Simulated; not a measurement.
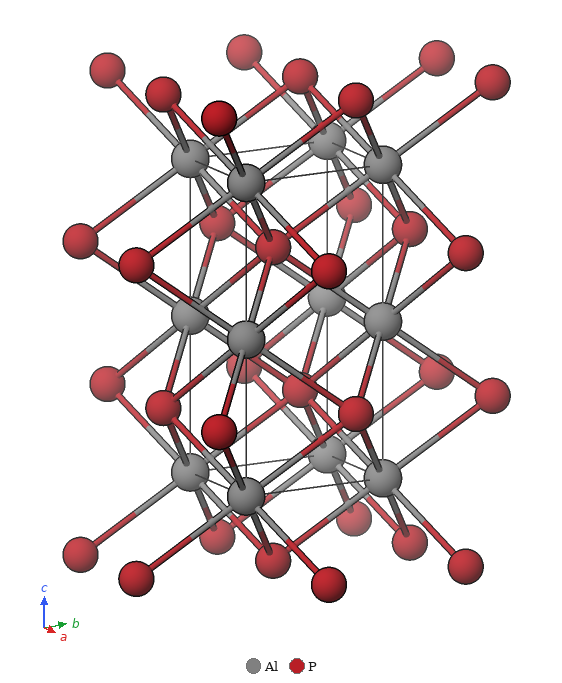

A ball-and-stick picture of a crystal structure, seen slightly off an axis. Thin lines show the conventional unit cell, with boundary atoms drawn in all their periodic places. Some atoms of the next cells are drawn as well. Cell: a = 3.61 Å, b = 3.61 Å, c = 5.76 Å, α = 90.00°, β = 90.00°, γ = 120.00°.

Provenance: a structure type filled with these elements by a generator (whether the compound takes this form wasn't checked). Earlier steps of the study may have refined or changed the cell and positions. It went into a calculation with the program.

Caption:

The material is AlP. The space group is P6_3/mmc (No. 194); the lattice is primitive hexagonal. The structure type is nickel arsenide (NiAs) type. In the cell are 2 Al, 2 P, which makes 2 formula units. The neighbours of Al are six P in an octahedral arrangement at about 2.5 Å. Around each P lie six Al in a distorted trigonal prismatic arrangement at about 2.5 Å. The bonds build a three-dimensional framework.

The calculation: DFT PBE, scalar-relativistic, plane waves, PAW, with a kinetic-energy cutoff of 420 eV, k-point mesh 12×12×8, Gaussian smearing of 0.1 eV, no spin polarisation.

What is the electronic character?

No gap: in this calculation bands cross the Fermi level.

List the Bader charges.

Al +2.06 e; P -2.06 e.

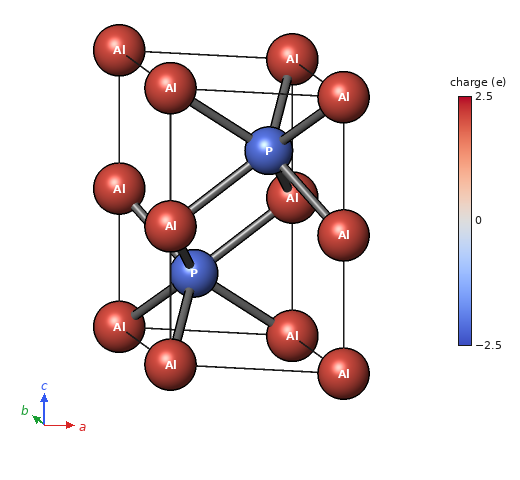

The atoms coloured by those charges. The run's cell of 4 atoms is drawn.

Are forces and stress small enough to call this relaxed?

Yes. All forces vanish to within 0.01 eV/Å. The pressure is 0.0 GPa, close to zero.

The PBE single point behind this (4 atoms in its input) needed 42 s on one thread of Arm Neoverse V1, with a peak memory of 0.37 GiB. The command was `dft run input.yaml --threads 1 --pin off --max-ram 2048MiB --backend cpu --events-out ev --progress --plain --runs-dir out`. The host was shared, so the time is rough. The program was a development build.
